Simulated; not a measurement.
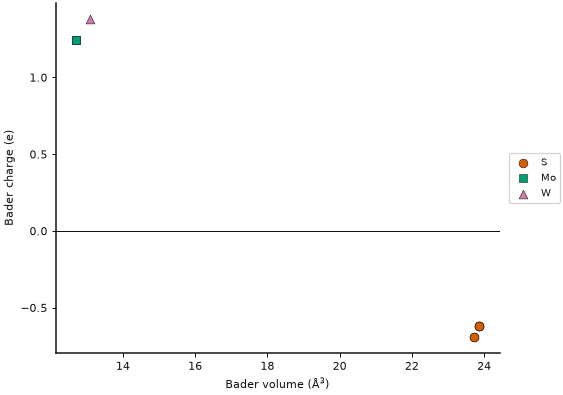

Bader charges of the atoms (positive: electrons lost), against the volumes of their basins.

The material is Mo₂WS₆, space group P-6m2, 9 atoms in the cell.

Method: DFT PBE, scalar-relativistic, plane waves, PAW, no spin polarisation, 12×12×2 k mesh, 420 eV cutoff, Gaussian smearing of 0.02 eV.

**What are the charges by element?**

The Bader charges are W +1.38 e, Mo +1.24 e and S from −0.69 to −0.62 e. Summed over the cell, Mo gives up most (2.5 e) and S takes most (3.9 e).

**Which atoms take the most room?**

S has the largest basins, 23.8 Å³ on average, and Mo the smallest, 12.7 Å³.

The structure is an invented one, so it need not be a known or stable phase. Spin-orbit coupling is left out, which matters for W.

The PBE single point behind this (9 atoms in its input) needed 2.2 min on 4 threads of Arm Neoverse N1, with a peak memory of 1.3 GiB. The host was shared with other jobs. The program was a development build.
